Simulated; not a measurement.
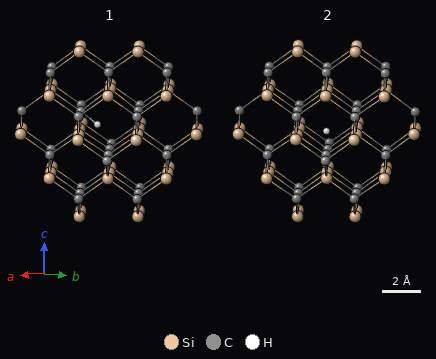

Two geometries of a defect cell of composition Si32C32H (cell charge +1), drawn at one scale. One is the start of a relaxation, the other its converged end. The picture is a ball-and-stick view of the atoms within 5.0 Å of the atom that moves most (axes of the cell of the calculation (origin shifted)), seen from a free direction.

Theory: DFT, PBEsol, PAW, plane waves. Settings: plane-wave cutoff 420 eV; k-point mesh 1 × 1 × 1; mesh shifted by (0.25, 0.25, 0.25); no spin polarisation; atoms relaxed in a fixed cell; force threshold 0.03 eV/Å; at most 80 steps.

### Which of the two is the end point?

Structure 1 is the relaxed one. Over 9 geometry steps the energy falls by 2.142 eV per cell of the calculation. The largest force component goes from 2.2 to 0.021 eV/Å. The H atom moves most: 0.69 Å along [2 −3 2]. Largest moves by element: H 0.69 Å, Si 0.14 Å, C 0.08 Å. The cell stays as it was. Some distances before and after: C–H 1.864 → 1.131 Å, H–Si 2.152 → 1.850 Å, C–Si 1.923 → 2.017 Å, C–Si 1.812 → 1.885 Å. New near contacts form, among them: C–H (1.86 → 1.13 Å). Bond angles that change, for instance: C–Si–C 109.9° → 102.1°, C–Si–C 110.9° → 104.0°, C–Si–C 109.5° → 115.0°. Cost: 37 s on 7 threads of Arm Neoverse-V2, peak memory 1.2 GiB.

Limits of the set-up: the cell is charged, on a uniform background, and energies carry no finite-size correction.
